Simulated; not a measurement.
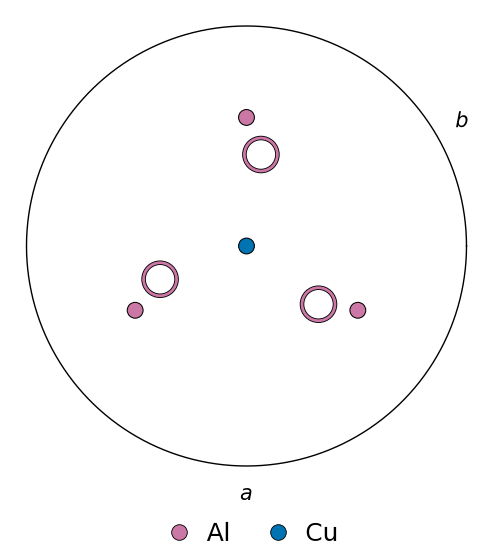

Directions from one copper atom at (1/3, 2/3, 0.027) to its bonded neighbours, in stereographic projection down c (filled: above the plane of the page or in it, open: below). Crystal: Al₃Cu₂, the geometry relaxed with the program, DFT r2SCAN, scalar-relativistic, plane waves, PAW; the starting structure was generated, so it need not be a known form of this composition. Geometry calculated from the standardised cell; symmetry tolerance 0.002 Å.

Neighbours are counted up to 2.71 Å for Al, 2.74 Å for Cu.

```yaml
crystal:
  lattice:
    - [5.58823, 0.00000, 0.00000]
    - [-2.79412, 4.83955, 0.00000]
    - [0.00000, 0.00000, 8.74237]
  atoms:
    - { symbol: Al, position: [0.33333, 0.27773, 0.16667] }
    - { symbol: Al, position: [0.72227, 0.05561, 0.16667] }
    - { symbol: Al, position: [0.94439, 0.66667, 0.16667] }
    - { symbol: Cu, position: [0.33333, 0.66667, 0.02658] }
    - { symbol: Cu, position: [0.33333, 0.66667, 0.30675] }
    - { symbol: Al, position: [0.00000, 0.61106, 0.50000] }
    - { symbol: Al, position: [0.38894, 0.38894, 0.50000] }
    - { symbol: Al, position: [0.61106, 0.00000, 0.50000] }
    - { symbol: Cu, position: [0.00000, 0.00000, 0.35992] }
    - { symbol: Cu, position: [0.00000, 0.00000, 0.64008] }
    - { symbol: Al, position: [0.66667, 0.94439, 0.83333] }
    - { symbol: Al, position: [0.05561, 0.72227, 0.83333] }
    - { symbol: Al, position: [0.27773, 0.33333, 0.83333] }
    - { symbol: Cu, position: [0.66667, 0.33333, 0.69325] }
    - { symbol: Cu, position: [0.66667, 0.33333, 0.97342] }
```

Question: How many neighbours are there, and at what angles?

Answer: 7: 3 Al at 2.42 Å, 1 Cu at 2.45 Å, 3 Al at 2.49 Å. Angles between bonds: 61° (3×), 74° (3×), 77° (3×), 98° (3×), 125° (3×), 134° (3×), 137° (3×).

Question: What is the site's symmetry in the crystal?

Answer: Point group 3 (C3), order 3: one threefold axis. In R32, No. 155, hexagonal axes this is Wyckoff position 6c.

Timing: the r2SCAN cell relaxation behind this (5 atoms in its input) took 4.9 min on one thread of Arm Neoverse V2, with a peak memory of 0.75 GiB. Command: `dft run input.yaml --threads 1 --pin off --max-ram 2560MiB --backend cpu --events-out ev --progress --plain --runs-dir out`. The host was shared, and the program was a development build.
